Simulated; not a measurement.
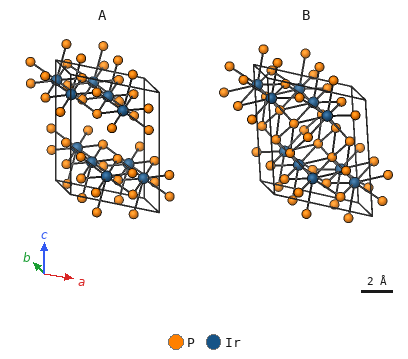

Two geometries of a crystal of P₂Ir (built on the K2O-12 type type), drawn at one scale. One is the start of a relaxation, the other its converged end. The picture is a ball-and-stick view of the conventional cell (2 times the calculation's cell), repeated 1 × 2 × 1 with one cell outlined, seen slightly off an axis. Lengths and directions refer to the drawn axes.

All numbers below come from DFT, PBEsol, plane waves, PAW. Settings: plane-wave cutoff 420 eV; k-point mesh 6 × 6 × 4; occupations fermi dirac; smearing width 0.03 eV; no spin polarisation; cell and atoms relaxed; force threshold 0.01 eV/Å; at most 120 steps.

**Which one is relaxed?**

Structure B is the relaxed one. The energy falls by 1.744 eV per cell of the calculation in 14 accepted moves (18 points after the start). Largest force component: 2.6 eV/Å at the start, 0.0057 eV/Å at the end. Pressure: 25.91 GPa at the start and 0.01 GPa at the end. The line search rejected the trial steps at points 6, 9 of the run, counted from 0. The SCF was repeated twice at an unchanged geometry on a basis and grid sized afresh for the cell, which shifted the energy by 7.0 meV per cell of the calculation at most. The largest moves relative to the cell, 0.57 Å, are those of P atoms. By element the largest moves are P 0.57 Å, Ir 0.03 Å. Cell: a 6.316 → 7.021 Å (+11.2 %), b 3.654 → 3.464 Å (−5.2 %), c 8.253 → 8.050 Å (−2.5 %), β 105.6° → 110.0°. Volume +0.3 %. Some distances before and after: P–P 3.394 → 2.405 Å, P–P 2.765 → 3.503 Å, Ir–P 2.306 → 2.652 Å, Ir–P 2.305 → 2.426 Å. New bonds form: P–P (3.39 → 2.40 Å). Bond angles that change, for instance: Ir–P–Ir 104.8° → 81.6°, Ir–P–Ir 106.7° → 97.9°, Ir–P–Ir 106.6° → 113.9°. The space group stays C2/m (No. 12). The run took 73 s on 2 threads of Arm Neoverse V1, with other jobs on the host, peak memory 0.44 GiB.
